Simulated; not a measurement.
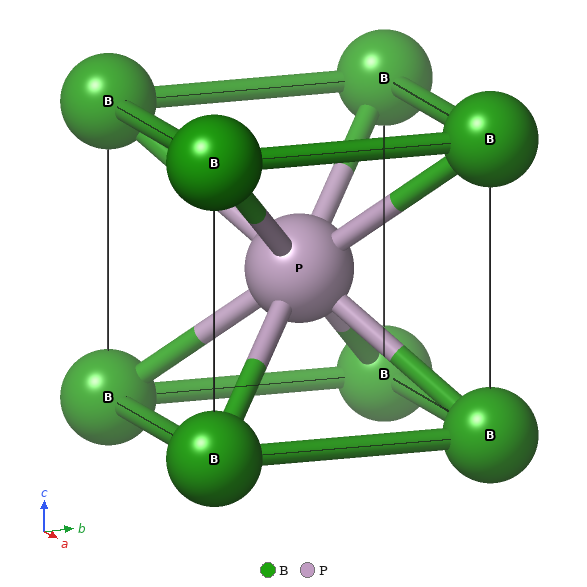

Shown here is a ball-and-stick view of the crystal, taken slightly off an axis. Lines trace the edges of the unit cell. Cell: a = 2.69 Å, b = 2.69 Å, c = 2.76 Å, α = 90.00°, β = 90.00°, γ = 90.00°.

The model was built from a structure type filled with these elements by a generator (whether the compound takes this form wasn't checked). Earlier steps of the study may have refined or changed the cell and positions. The program was used for an electronic-structure calculation on it.

### Give a description of the structure.

The structure is one of BP. Strictly the space group is P4/mmm (No. 123, within 0.01 Å). It is a distorted form of a primitive cubic structure, space group Pm-3m (No. 221) within 0.25 Å: caesium chloride (CsCl, B2) type. It has 2 atoms to the cell (1 B, 1 P).

Theory: DFT PBE, scalar-relativistic, plane waves, PAW. Numerical settings: a kinetic-energy cutoff of 420 eV, the zone sampled with 20×20×20 points, Gaussian smearing of 0.1 eV, no spin polarisation.

### Is it conducting or gapped at this level?

No gap: in this calculation bands cross the Fermi level.

### How charged are the atoms, by the Bader scheme?

B +0.03 e; P -0.03 e.

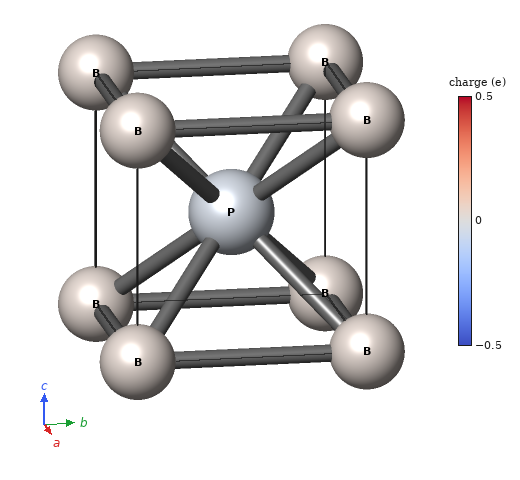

The atoms coloured by those charges. The run's cell of 2 atoms is drawn, so axes and origin can differ from the first picture.

### Does this geometry sit at a stationary point of the energy?

Yes. All forces vanish to within 0.01 eV/Å. The pressure is 0.0 GPa, close to zero.

The PBE single point behind this (2 atoms in its input) took 40 s on one thread of Intel Xeon Platinum 8259CL (Skylake/Cascade Lake), with a peak memory of 0.5 GiB. The command was `dft run input.yaml --threads 1 --pin off --max-ram 2048MiB --backend cpu --events-out ev --progress --plain --runs-dir out`. The host was shared, so the time is rough. The program was a development build.
